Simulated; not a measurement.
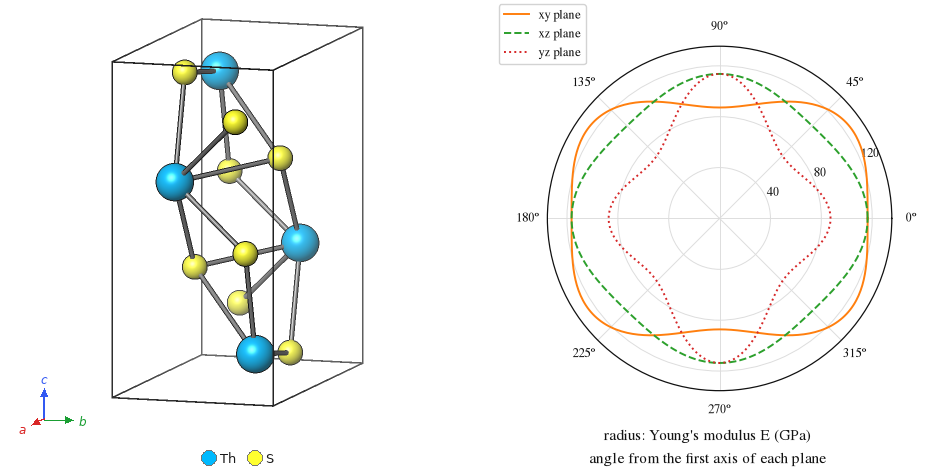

The picture above shows the Young's modulus as a function of direction in the xy, xz and yz planes for ThS₂, space group Pnma (No. 62) (cell built by us, not taken from a database). The cell is drawn beside the plot.

The given structure:
```xyz
12
Lattice="7.2887 0.0000 0.0000 0.0000 4.3099 0.0000 0.0000 0.0000 8.6464" Properties=species:S:1:pos:R:3 pbc="T T T"
Th    5.4673    1.0775    5.3287
Th    1.8230    1.0775    7.6408
Th    1.8214    3.2324    3.3177
Th    5.4658    3.2324    1.0055
S     4.6608    1.0775    8.0301
S     1.0164    1.0775    4.9394
S     2.6280    3.2324    0.6163
S     6.2723    3.2324    3.7069
S     3.8431    1.0775    2.9001
S     0.1987    1.0775    1.4230
S     3.4457    3.2324    5.7462
S     7.0900    3.2324    7.2233
```

How it was computed, with an electronic-structure code: plane-wave density functional theory, PAW datasets, Gaussian smearing 0.05 eV: elastic constants from the stress of strained cells with relaxed atoms, Voigt order in the Cartesian frame of the cell vectors, engineering shear strains. Level: r2SCAN, no spin polarisation.

- PAW set: soft_2
- wave cutoff: 500 eV
- k mesh: 4×6×4
- symmetry use: detected

This calculation gives: bulk modulus 96.0 GPa, shear modulus 37.1 GPa, least Young's modulus over all directions 69.3 GPa and largest 125.4 GPa.

Now the level changes from r2SCAN to PBE, and the cell is that level's own (22.56 against 22.63 Å³/atom). The second calculation uses wave cutoff 420.0 eV. How do these quantities change?

The bulk modulus falls from 96.0 to 90.2 GPa (−6.0 %), the shear modulus falls from 37.1 to 33.4 GPa (−10 %), the least Young's modulus over all directions falls from 69.3 to 60.2 GPa (−13 %) and the largest falls from 125.4 to 114.7 GPa (−8.5 %).

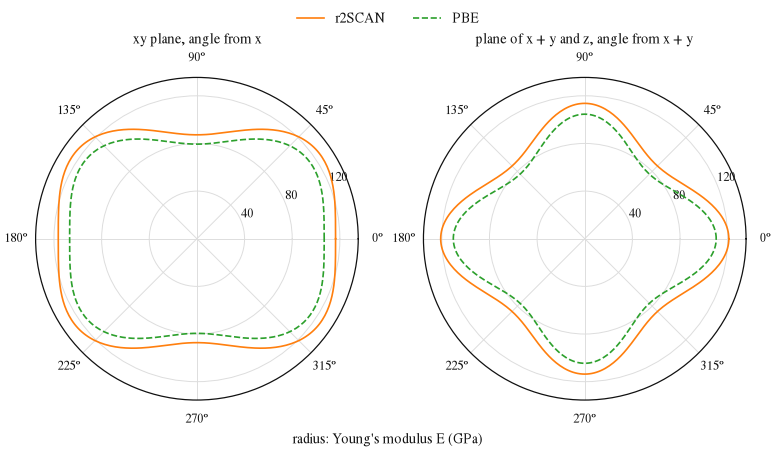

The two results together.

Wall time of the runs with 12 atoms in the input: PBE elastic-constant run, 7.1 min; r2SCAN elastic-constant run, 8.2 min. They ran on 8 threads (processor not recorded). The times give a sense of scale, and aren't a controlled comparison. The program was a development build.
